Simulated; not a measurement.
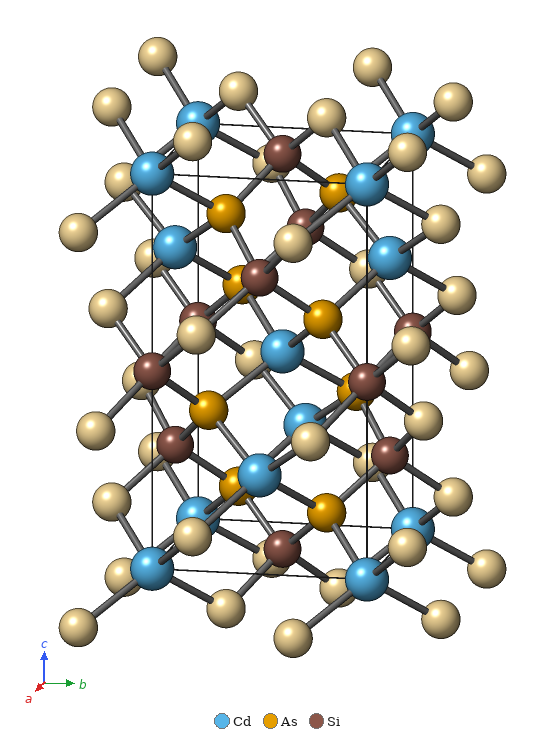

An orthographic ball-and-stick view of the structure, slightly off an axis. The lines enclose the conventional unit cell; boundary atoms appear with their images. Every bond is drawn to its end, so some atoms lie outside the box, in fainter colours.

CdSiAs₂, chalcopyrite, space group I-42d (No. 122), a = 5.916 Å, b = 5.916 Å, c = 10.947 Å, α = 90.00°, β = 90.00°, γ = 90.00°. The cell started as a structure type filled with these elements by a generator (whether the compound takes this form wasn't checked). Earlier steps of the study may have refined or changed the cell and positions. A calculation with the program used it as input.

This one geometry was computed with an electronic-structure code (DFT, plane waves, PAW) at four levels of theory: PBE, PBE with spin-orbit coupling, HSE06 and r2SCAN. It was relaxed beforehand with r2SCAN.

> Which level gives the highest pressure at this volume, and what does that say about its equilibrium volume?

Highest: PBE (2.0 GPa) and PBE with spin-orbit coupling (2.0 GPa), which points to the largest equilibrium volume. Lowest, with the smallest volume: HSE06 (0.1 GPa) and r2SCAN (0.0 GPa). Levels within 0.5 GPa of each other can't be told apart.

> How does the band gap change with the level of theory?

PBE with spin-orbit coupling: a gap of 0.57 eV, direct; PBE: a gap of 0.61 eV, direct; r2SCAN: a gap of 1.09 eV, direct; HSE06: a gap of 1.43 eV, direct.

> Collect the results in a table.

| level | cutoff (eV) | k-mesh of the run's cell | gap (eV) | pressure (GPa) |
| --- | --- | --- | --- | --- |
| PBE | 420 | 6×6×6 | 0.61 | 2.0 |
| PBE with spin-orbit coupling | 420 | 6×6×6 | 0.57 | 2.0 |
| HSE06 | 420 | 4×4×4 | 1.43 | 0.1 |
| r2SCAN | 500 | 6×6×6 | 1.09 | 0.0 |

Gaps are taken on the k-mesh or band path of each run.
